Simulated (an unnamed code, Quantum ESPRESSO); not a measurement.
# Gate doping of F-SiC-H chair, 1 layer, part 2 of 7

Aim: where the induced charge goes and how the bands change when F-SiC-H chair, 1 layer is doped by a gate.

Quantum ESPRESSO 7.5; plane-wave DFT, PBE, GBRV ultrasoft pseudopotentials; geometry by the unnamed code with PAW datasets.

So far: Set-up; Geometry from the unnamed code.

### Step 3. SCF with pw.x: neutral sheet, no gate

The neutral sheet is the reference for densities and bands.

Level of this step: plane-wave DFT, PBE, GBRV ultrasoft pseudopotentials (Quantum ESPRESSO 7.5).

g0.in reads:

```
&control
  prefix = 'g0'
  outdir = './out'
  pseudo_dir = './pseudo'
  calculation = 'scf'
  tprnfor = .true.
  tefield = .true.
  dipfield = .true.
/
&system
  ibrav = 0
  nat = 4
  ntyp = 4
  ecutwfc = 40
  ecutrho = 200
  occupations = 'smearing'
  smearing = 'fd'
  degauss = 0.004
  edir = 3
  emaxpos = 0.216586
  eopreg = 0.01
  eamp = 0.0
  nbnd = 14
/
&electrons
  conv_thr = 1e-07
  mixing_beta = 0.4
  electron_maxstep = 120
  mixing_mode = 'local-TF'
/
ATOMIC_SPECIES
  H   1.0080  h_pbe_v1.4.uspp.F.UPF
  C   12.0110  c_pbe_v1.2.uspp.F.UPF
  Si  28.0850  si_pbe_v1.uspp.F.UPF
  F   18.9984  f_pbe_v1.4.uspp.F.UPF
CELL_PARAMETERS angstrom
  3.12767242809598 0.00000000000000 0.00000000000000
  -1.56383621404799 2.70864377744728 0.00000000000000
  0.00000000000000 0.00000000000000 25.37333333330000
ATOMIC_POSITIONS crystal
  H   0.666666666667 0.333333333333 0.434481454119
  C   0.666666666667 0.333333333333 0.478119888269
  Si  0.333333333333 0.666666666667 0.500195505871
  F   0.333333333333 0.666666666667 0.563162163740
K_POINTS automatic
  12 12 1 0 0 0
```

Launch:

```
> OMP_NUM_THREADS=1 mpirun -n 2 pw.x -nk 2 -in g0.in > g0.out
```

Output:

```text
Program PWSCF v.7.5 starts
[citation notice left out]

     Parallel version (MPI & OpenMP), running on       2 processor cores
     Number of MPI processes:                 2
     Threads/MPI process:                     1

     MPI processes distributed on     1 nodes
[...]
Current dimensions of program PWSCF are:
     Max number of different atomic species (ntypx) = 10
     Max number of k-points (npk) =  40000
     Max angular momentum in pseudopotentials (lmaxx) =  4
     Presently no symmetry can be used with electric field

     K-points division:     npool     =       2
     Subspace diagonalization in iterative solution of the eigenvalue problem:
     a serial algorithm will be used

     G-vector sticks info
     --------------------
     sticks:   dense  smooth     PW     G-vecs:    dense   smooth      PW
     Sum         475     379    127                69161    49471    9743

     Using Slab Decomposition

     bravais-lattice index     =            0
     lattice parameter (alat)  =       5.9104  a.u.
     unit-cell volume          =    1450.5987 (a.u.)^3
     number of atoms/cell      =            4
     number of atomic types    =            4
     number of electrons       =        16.00
     number of Kohn-Sham states=           14
     kinetic-energy cutoff     =      40.0000  Ry
     charge density cutoff     =     200.0000  Ry
     scf convergence threshold =      1.0E-07
     mixing beta               =       0.4000
     number of iterations used =            8  local-TF  mixing
     Exchange-correlation=  SLA  PW   PBX  PBC
                           (   1   4   3   4   0   0   0)

     celldm(1)=   5.910444  celldm(2)=   0.000000  celldm(3)=   0.000000
     celldm(4)=   0.000000  celldm(5)=   0.000000  celldm(6)=   0.000000

     crystal axes: (cart. coord. in units of alat)
               a(1) = (   1.000000   0.000000   0.000000 )
               a(2) = (  -0.500000   0.866025   0.000000 )
               a(3) = (   0.000000   0.000000   8.112529 )

     reciprocal axes: (cart. coord. in units 2 pi/alat)
               b(1) = (  1.000000  0.577350 -0.000000 )
               b(2) = (  0.000000  1.154701  0.000000 )
               b(3) = (  0.000000 -0.000000  0.123266 )

     PseudoPot. # 1 for H  read from file:
     ./pseudo/h_pbe_v1.4.uspp.F.UPF
     Pseudo is Ultrasoft, Zval =  1.0
     Generated by new atomic code, or converted to UPF format
     Using radial grid of  615 points,  2 beta functions with:
                l(1) =   0
                l(2) =   0
     Q(r) pseudized with  8 coefficients,  rinner =    0.700

     PseudoPot. # 2 for C  read from file:
     ./pseudo/c_pbe_v1.2.uspp.F.UPF
     Pseudo is Ultrasoft + core correction, Zval =  4.0
     Generated by new atomic code, or converted to UPF format
     Using radial grid of  721 points,  4 beta functions with:
                l(1) =   0
                l(2) =   0
                l(3) =   1
                l(4) =   1
     Q(r) pseudized with  8 coefficients,  rinner =    1.100   1.100   1.100

     PseudoPot. # 3 for Si read from file:
     ./pseudo/si_pbe_v1.uspp.F.UPF
     Pseudo is Ultrasoft + core correction, Zval =  4.0
     Generated by new atomic code, or converted to UPF format
     Using radial grid of  899 points,  6 beta functions with:
                l(1) =   0
                l(2) =   0
                l(3) =   1
                l(4) =   1
                l(5) =   2
                l(6) =   2
     Q(r) pseudized with  8 coefficients,  rinner =    0.900   0.900   0.900
                                                       0.900   0.900

     PseudoPot. # 4 for F  read from file:
     ./pseudo/f_pbe_v1.4.uspp.F.UPF
     Pseudo is Ultrasoft, Zval =  7.0
     Generated by new atomic code, or converted to UPF format
     Using radial grid of  799 points,  4 beta functions with:
                l(1) =   0
                l(2) =   0
                l(3) =   1
                l(4) =   1
     Q(r) pseudized with  8 coefficients,  rinner =    0.950   0.950   0.950

     atomic species   valence    mass     pseudopotential
     H                 1.00     1.00800     H ( 1.00)
     C                 4.00    12.01100     C ( 1.00)
     Si                4.00    28.08500     Si( 1.00)
     F                 7.00    18.99840     F ( 1.00)

     No symmetry found

   Cartesian axes

     site n.     atom                  positions (alat units)
         1        H      tau(   1) = (   0.5000000   0.2886751   3.5247434  )
         2        C      tau(   2) = (   0.5000000   0.2886751   3.8787615  )
         3        Si     tau(   3) = (  -0.0000000   0.5773503   4.0578506  )
         4        F      tau(   4) = (  -0.0000000   0.5773503   4.5686694  )

     number of k points=    74  Fermi-Dirac smearing, width (Ry)=  0.0040
                       cart. coord. in units 2pi/alat
        k(    1) = (   0.0000000   0.0000000   0.0000000), wk =   0.0138889
        k(    2) = (   0.0000000   0.0962250   0.0000000), wk =   0.0277778
        k(    3) = (   0.0000000   0.1924501   0.0000000), wk =   0.0277778
        k(    4) = (   0.0000000   0.2886751   0.0000000), wk =   0.0277778
        k(    5) = (   0.0000000   0.3849002   0.0000000), wk =   0.0277778
        k(    6) = (   0.0000000   0.4811252   0.0000000), wk =   0.0277778
        k(    7) = (   0.0000000  -0.5773503   0.0000000), wk =   0.0138889
        k(    8) = (   0.0833333   0.0481125   0.0000000), wk =   0.0277778
        k(    9) = (   0.0833333   0.1443376   0.0000000), wk =   0.0277778
        k(   10) = (   0.0833333   0.2405626   0.0000000), wk =   0.0277778
[...]
k(   74) = (  -0.5000000  -0.8660254   0.0000000), wk =   0.0138889

     Dense  grid:    69161 G-vectors     FFT dimensions: (  27,  27, 216)

     Smooth grid:    49471 G-vectors     FFT dimensions: (  24,  24, 200)

     Initial potential from superposition of free atoms

     starting charge      15.9993, renormalised to      16.0000

     negative rho (up, down):  7.195E-04 0.000E+00

     Adding external electric field

     Computed dipole along edir(3) :
        Dipole               -0.0007 Ry au,         -0.0018 Debye
        Dipole field         -0.0000 Ry au,

        Potential amp.        0.0006 Ry
        Total length         47.4692 bohr

     Starting wfcs are   13 randomized atomic wfcs +    1 random wfcs

[...]
iteration #  7     ecut=    40.00 Ry     beta= 0.40
[...]
negative rho (up, down):  1.333E-04 0.000E+00

[...]
Dipole               -0.6536 Ry au,         -1.6613 Debye
[...]
total energy              =     -71.03052556 Ry
     estimated scf accuracy    <       0.00255713 Ry

     iteration #  8     ecut=    40.00 Ry     beta= 0.40
[...]
negative rho (up, down):  1.453E-05 0.000E+00

[...]
Dipole               -0.6786 Ry au,         -1.7247 Debye
[...]
total energy              =     -71.03029215 Ry
     estimated scf accuracy    <       0.00233956 Ry

     iteration #  9     ecut=    40.00 Ry     beta= 0.40
[...]
negative rho (up, down):  4.125E-04 0.000E+00

[...]
Dipole               -0.6017 Ry au,         -1.5295 Debye
[...]
total energy              =     -71.02944896 Ry
     estimated scf accuracy    <       0.00207409 Ry

     iteration # 10     ecut=    40.00 Ry     beta= 0.40
[...]
negative rho (up, down):  4.425E-03 0.000E+00

[...]
Dipole               -0.5104 Ry au,         -1.2972 Debye
[...]
total energy              =     -71.02912301 Ry
     estimated scf accuracy    <       0.00101889 Ry

     iteration # 11     ecut=    40.00 Ry     beta= 0.40
[...]
negative rho (up, down):  2.161E-03 0.000E+00

[...]
Dipole               -0.4478 Ry au,         -1.1381 Debye
[...]
total energy              =     -71.02884115 Ry
     estimated scf accuracy    <       0.00064049 Ry

     iteration # 12     ecut=    40.00 Ry     beta= 0.40
[...]
negative rho (up, down):  9.681E-04 0.000E+00

[...]
Dipole               -0.4048 Ry au,         -1.0289 Debye
[...]
total energy              =     -71.02883520 Ry
     estimated scf accuracy    <       0.00020089 Ry

     iteration # 13     ecut=    40.00 Ry     beta= 0.40
[...]
negative rho (up, down):  1.229E-03 0.000E+00

[...]
Dipole               -0.3899 Ry au,         -0.9911 Debye
[...]
total energy              =     -71.02883747 Ry
     estimated scf accuracy    <       0.00008427 Ry

     iteration # 14     ecut=    40.00 Ry     beta= 0.40
[...]
negative rho (up, down):  9.802E-04 0.000E+00

[...]
Dipole               -0.3872 Ry au,         -0.9842 Debye
[...]
total energy              =     -71.02884505 Ry
     estimated scf accuracy    <       0.00001314 Ry

     iteration # 15     ecut=    40.00 Ry     beta= 0.40
[...]
negative rho (up, down):  8.415E-04 0.000E+00

[...]
Dipole               -0.3854 Ry au,         -0.9797 Debye
[...]
total energy              =     -71.02884671 Ry
     estimated scf accuracy    <       0.00000413 Ry

     iteration # 16     ecut=    40.00 Ry     beta= 0.40
[...]
negative rho (up, down):  7.808E-04 0.000E+00

[...]
Dipole               -0.3853 Ry au,         -0.9794 Debye
[...]
total energy              =     -71.02884713 Ry
     estimated scf accuracy    <       0.00000140 Ry

     iteration # 17     ecut=    40.00 Ry     beta= 0.40
[...]
negative rho (up, down):  7.509E-04 0.000E+00

[...]
Dipole               -0.3850 Ry au,         -0.9785 Debye
[...]
total energy              =     -71.02884724 Ry
     estimated scf accuracy    <       0.00000039 Ry

     iteration # 18     ecut=    40.00 Ry     beta= 0.40
[...]
negative rho (up, down):  7.342E-04 0.000E+00

[...]
Dipole               -0.3847 Ry au,         -0.9779 Debye
[...]
End of self-consistent calculation

          k = 0.0000 0.0000 0.0000 (  6127 PWs)   bands (ev):

   -28.6039 -18.7363 -12.1775  -9.4625  -8.5439  -8.5439  -5.5084  -5.5084
    -1.9669  -0.1891   0.2254   1.8061   2.8266   2.8266

          k = 0.0000 0.0962 0.0000 (  6125 PWs)   bands (ev):

   -28.5916 -18.6380 -12.1330  -9.5056  -8.5904  -8.5722  -6.0268  -5.6315
    -1.8315   0.0570   0.4444   1.9445   2.6219   3.0270

          k = 0.0000 0.1925 0.0000 (  6130 PWs)   bands (ev):

   -28.5580 -18.3483 -12.0163  -9.6642  -8.7158  -8.6506  -7.1232  -5.9321
    -1.4370   0.3172   0.8196   2.0473   2.9572   3.4482

          k = 0.0000 0.2887 0.0000 (  6184 PWs)   bands (ev):

   -28.5117 -17.8872 -11.8933 -10.0158  -8.9992  -8.7603  -8.0424  -6.2787
    -0.8176  -0.0010   1.3988   2.0082   3.8882   4.0716

          k = 0.0000 0.3849 0.0000 (  6188 PWs)   bands (ev):

   -28.4650 -17.3045 -11.9566 -10.5455  -9.4455  -8.8728  -8.3249  -6.5711
    -0.5972   0.0726   1.6796   2.3328   4.6249   4.7989

          k = 0.0000 0.4811 0.0000 (  6188 PWs)   bands (ev):

   -28.4306 -16.7290 -12.4189 -10.7987  -9.7124  -8.9569  -8.3584  -6.7589
    -0.9593   0.7299   1.6466   3.3747   4.6391   5.1651

[...]
the Fermi energy is    -3.8735 ev

!    total energy              =     -71.02884729 Ry
     estimated scf accuracy    <       0.00000006 Ry
     smearing contrib. (-TS)   =      -0.00000000 Ry
     internal energy E=F+TS    =     -71.02884729 Ry

     The total energy is F=E-TS. E is the sum of the following terms:
     one-electron contribution =    -629.21916864 Ry
     hartree contribution      =     318.24780944 Ry
     xc contribution           =     -18.15012733 Ry
     ewald contribution        =     258.09135695 Ry
     electric field correction =       0.00128229 Ry

     convergence has been achieved in  18 iterations

     negative rho (up, down):  7.342E-04 0.000E+00

     Forces acting on atoms (cartesian axes, Ry/au):

     atom    1 type  1   force =    -0.00000005    0.00000002   -0.00432559
     atom    2 type  2   force =    -0.00000001   -0.00000007    0.00438145
     atom    3 type  3   force =     0.00000001    0.00000005   -0.00564781
     atom    4 type  4   force =     0.00000005    0.00000000    0.00559195

     Total force =     0.010054     Total SCF correction =     0.000431

[...]
=------------------------------------------------------------------------------=
   JOB DONE.
=------------------------------------------------------------------------------=
[key lines of the parts left out:]
Dipole field         -0.0033 Ry au,
```

Read from the output:

| Item | Value |
| --- | --- |
| free energy | -966.3967 eV |
| Fermi energy | -3.873 eV |
| dipole along the normal | -0.2036 e·Å |
| valence top, on the run's zero | -5.508 eV |
| conduction bottom, on the run's zero | -1.967 eV |
| gap by band count | 3.542 eV |

The run needed 18 iterations to bring the estimated error under 1e-07 Ry.

### Step 4. Valence density

plot_num = 0 writes the valence density.

g0.rho.in reads:

```
&inputpp
  prefix = 'g0'
  outdir = './out'
  filplot = 'g0.rho.dat'
  plot_num = 0
/
```

Launch:

```
> OMP_NUM_THREADS=1 mpirun -n 2 pp.x -in g0.rho.in > g0.rho.out
```

Output:

```text
[banner, memory and clock lines left out]
Program POST-PROC v.7.5 starts

          URL

     ./out/g0.save/

     IMPORTANT: XC functional enforced from input :
     Exchange-correlation= PBE
                           (   1   4   3   4   0   0   0)
     Any further DFT definition will be discarded
     Please, verify this is what you really want

     negative rho (up, down):  7.342E-04 0.000E+00

     Adding external electric field

     Computed dipole along edir(3) :
        Dipole               -0.3847 Ry au,         -0.9779 Debye
        Dipole field         -0.0033 Ry au,

        Potential amp.        0.3164 Ry
        Total length         47.4692 bohr

     Calling punch_plot, plot_num =   0
     Writing data to file  g0.rho.dat
     Message from routine chdens:
     namelist plot not found or invalid, exiting
```

Numbers from this step:

| Item | Value |
| --- | --- |
| electrons by integration | 16.00 e |

Mean over planes. Valence density, planar mean against z:

| z (Å) | valence density, planar mean (e/Å³) |
| --- | --- |
| 8 | 1.2e-5 |
| 9 | 3.1e-4 |
| 10 | 0.00807 |
| 11 | 0.168 |
| 12 | 0.547 |
| 13 | 0.252 |
| 14 | 0.700 |
| 15 | 0.119 |
| 16 | 0.00145 |
| 17 | 2.3e-5 |

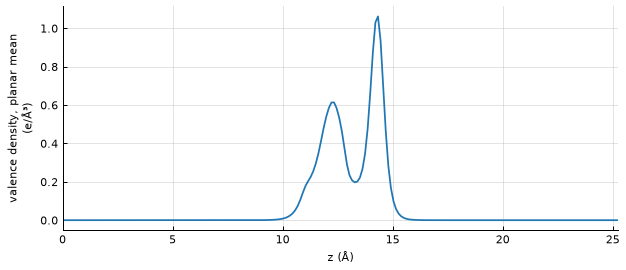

Valence density, planar mean against z.

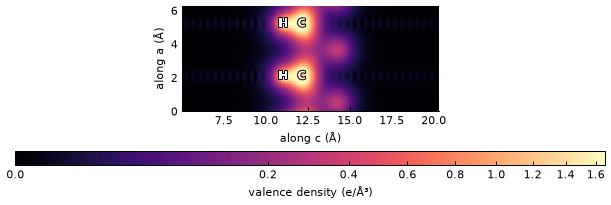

Valence density in the ca plane at fractional y = 0.333, with atoms of H and C within 0.2 Å of it. It is the smooth field of the valence electrons, not physical close to the nuclei. The colour scale is stretched toward low values. The far vacuum is left out of the map.

### Step 5. Potential by pp.x

The neutral sheet's potential is written as the reference.

g0.pot.in reads:

```
&inputpp
  prefix = 'g0'
  outdir = './out'
  filplot = 'g0.pot.dat'
  plot_num = 11
/
```

Launch:

```
> OMP_NUM_THREADS=1 mpirun -n 2 pp.x -in g0.pot.in > g0.pot.out
```

(Continued in part 3 of 7.)

[Logs are printed without paths, hosts, clocks, repeated set-up lines and the standing remarks that a program may print on its own settings, such as how far it seeks lower states.]

[Hosts, paths, dates, database ids (printed as entryN), source tags and the programs' standing remarks are cut or masked in the printed files.]

[Maps of the electrostatic potential energy from the unnamed code leave out the sawtooth potential of an applied field or a dipole correction, so their vacuum need not be flat; planar profiles and work functions include it.]
